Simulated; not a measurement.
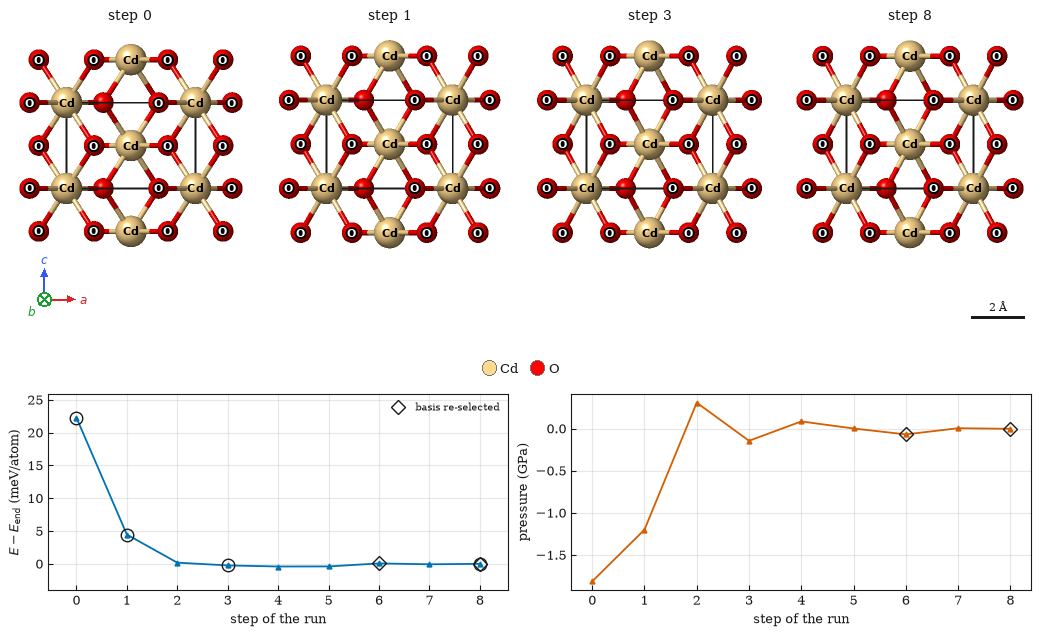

Frames of a relaxation of solid CdO₂ (built on the MgF2-58 type type), marked on the history of the run. The picture is a ball-and-stick view of the cell of the calculation, seen along the b axis.

Theory: DFT, PBEsol, plane waves, PAW. (plane-wave cutoff 420 eV; k-point mesh 4 × 4 × 6; occupations fermi dirac; smearing width 0.03 eV; no spin polarisation; cell and atoms relaxed; force threshold 0.01 eV/Å; at most 120 steps)

Question: Describe the path.

Answer: After 6 accepted moves (8 points after the start) the energy has fallen by 22.3 meV per atom. Largest force component: 0.46 eV/Å at the start, 0.001 eV/Å at the end. The pressure goes from −1.81 to 0.00 GPa. At 2 points the geometry stayed and the basis and grid were re-selected for the new cell (energy shift of 0.5 meV per atom at most each time). The largest moves relative to the cell, 0.14 Å, are those of O atoms. Cd stays in place. The drawn cell changes as follows: a 4.881 → 4.806 Å (−1.5 %), b 4.976 → 4.846 Å (−2.6 %), c 3.250 → 3.338 Å (+2.7 %); the volume changes by −1.5 %. Some distances before and after: Cd–O 2.129 → 2.093 Å, Cd–O 2.118 → 2.150 Å. Bond angles that change, for instance: Cd–O–Cd 99.5° → 105.8°, O–Cd–O 99.5° → 105.8°, O–Cd–O 80.5° → 74.2°. The space group stays Pnnm (No. 58). Energy changes below include the shifts from bases selected anew. From step 0 to 1: O atoms move most (0.05 Å), volume −1.1 %, energy −17.8 meV per atom. From step 1 to 3: O atoms move most (0.07 Å), volume −0.3 %, energy −4.7 meV per atom. From step 3 to 8: O atoms move most (0.03 Å), volume −0.1 %, energy +0.2 meV per atom.

Timing: the PBEsol relaxation behind this (6 atoms in its input) took 14 s of wall time on 2 threads of AMD EPYC 7R13 (Zen 3), with a peak memory of 0.55 GiB. The command was `dft run input.yaml --threads 2 --pin off --max-ram 29491MiB --backend cpu --events-out ev --progress --plain --runs-dir out`. The host was shared, and the program was a development build.
